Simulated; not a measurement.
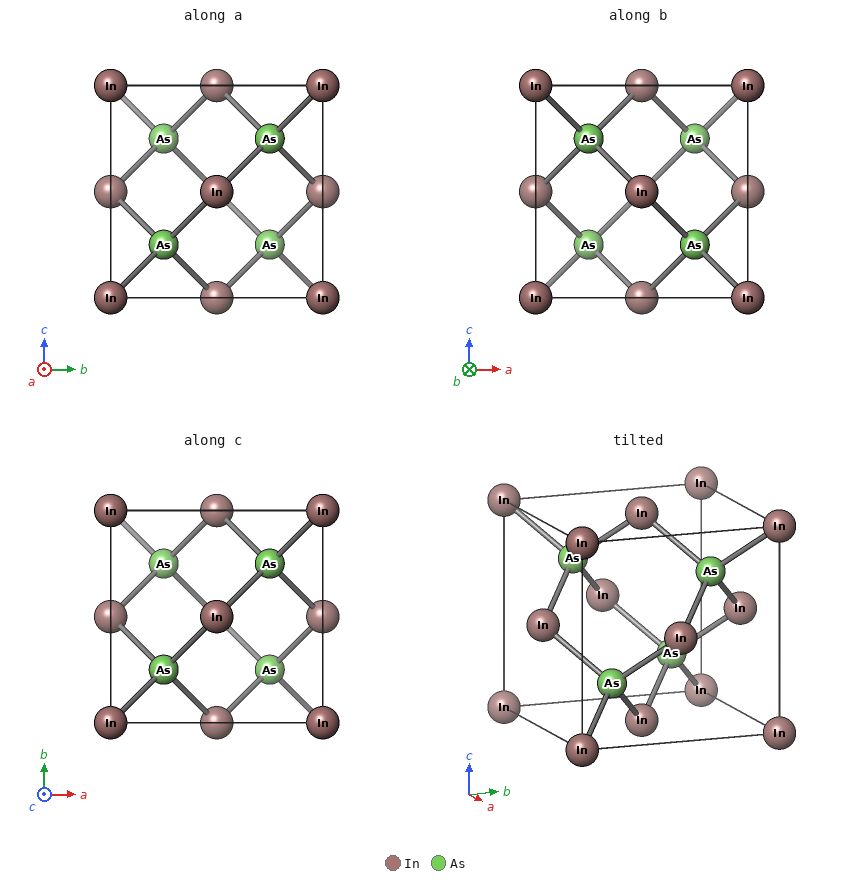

Shown here is a ball-and-stick view of the crystal, taken along the a axis, along the b axis, along the c axis and slightly off an axis. Thin lines show the conventional unit cell, with boundary atoms drawn in all their periodic places.

Lattice parameters: a = 6.3535 Å, b = 6.3535 Å, c = 6.3535 Å, α = 90.000°, β = 90.000°, γ = 90.000°.

**Put the structure into a CIF in P1 with every atom of the cell.**

```cif
data_structure
_symmetry_space_group_name_H-M 'P 1'
_symmetry_Int_Tables_number 1
_cell_length_a 6.3535
_cell_length_b 6.3535
_cell_length_c 6.3535
_cell_angle_alpha 90.000
_cell_angle_beta 90.000
_cell_angle_gamma 90.000
_cell_volume 256.48
loop_
_atom_site_label
_atom_site_type_symbol
_atom_site_fract_x
_atom_site_fract_y
_atom_site_fract_z
_atom_site_occupancy
In1 In 0.0000 0.0000 0.0000 1
As1 As 0.2500 0.2500 0.7500 1
In2 In 0.0000 0.5000 0.5000 1
As2 As 0.2500 0.7500 0.2500 1
In3 In 0.5000 0.0000 0.5000 1
As3 As 0.7500 0.2500 0.2500 1
In4 In 0.5000 0.5000 0.0000 1
As4 As 0.7500 0.7500 0.7500 1
```

The structure comes from a structure type filled with these elements by a generator (whether the compound takes this form wasn't checked). The cell was then strained or its atoms displaced on purpose. It was run through an electronic-structure code as a DFT input.

At this level of theory the cell isn't at rest (stretched, at -5 GPa), so its distances can differ from those at equilibrium, the more so the softer the solid.

Run time: the r2SCAN single point behind this (2 atoms in its input) took 3.6 s on 2 threads of AMD EPYC 7R13 (Zen 3), with a peak memory of 0.78 GiB. Command: `dft run input.yaml --threads 2 --pin off --max-ram 20275MiB --backend cpu --events-out ev --progress --plain --runs-dir out`. The host was shared, so the time is rough. The program was a development build.
